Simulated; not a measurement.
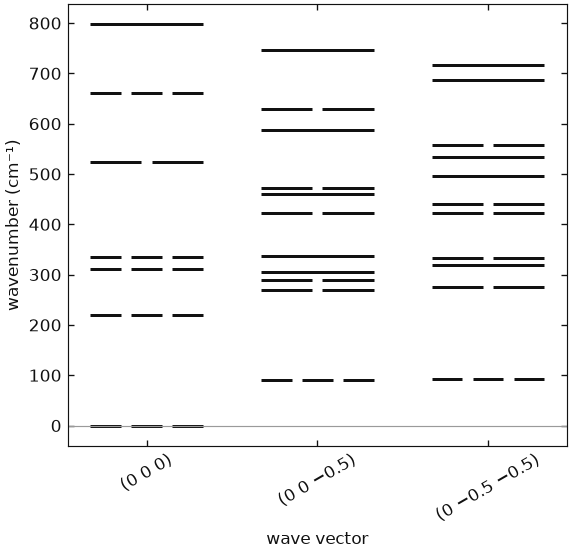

The plot gives the computed phonon frequencies at several wave vectors (in fractions of the reciprocal vectors of the given cell). Imaginary frequencies are drawn as negative.

How it was computed, with an electronic-structure code: harmonic phonon frequencies at the irreducible points of a q mesh with atoms at rest in the given cell, q in fractions of the reciprocal cell vectors, no long-range term at q = 0, imaginary frequencies are negative, the first points where there are many; plane waves with PAW datasets. Level: PBE, no spin polarisation.

For which of these solids was it computed?
A. Be₅Au, F-43m (No. 216), 9.5 Å³/atom
B. NaI, Fm-3m (No. 225), 34.8 Å³/atom
C. Li₃BrO, Pm-3m (No. 221), 12.7 Å³/atom

A, Be₅Au: modes from 0.0 to 797.2 cm⁻¹. The others give: NaI, modes from 0.0 to 163.9 cm⁻¹; Li₃BrO, modes from 0.0 to 556.6 cm⁻¹.

For Be₅Au, limits of the calculation: metal sensitive to the k mesh.

Cost: 3 timed runs behind this (PBE phonon) took 5.6 to 13 min of wall time each, on one thread of Intel Xeon at 2.5 GHz (Skylake/Cascade Lake) or Intel Xeon at 2.7 GHz. The hosts were shared, and the program was a development build.
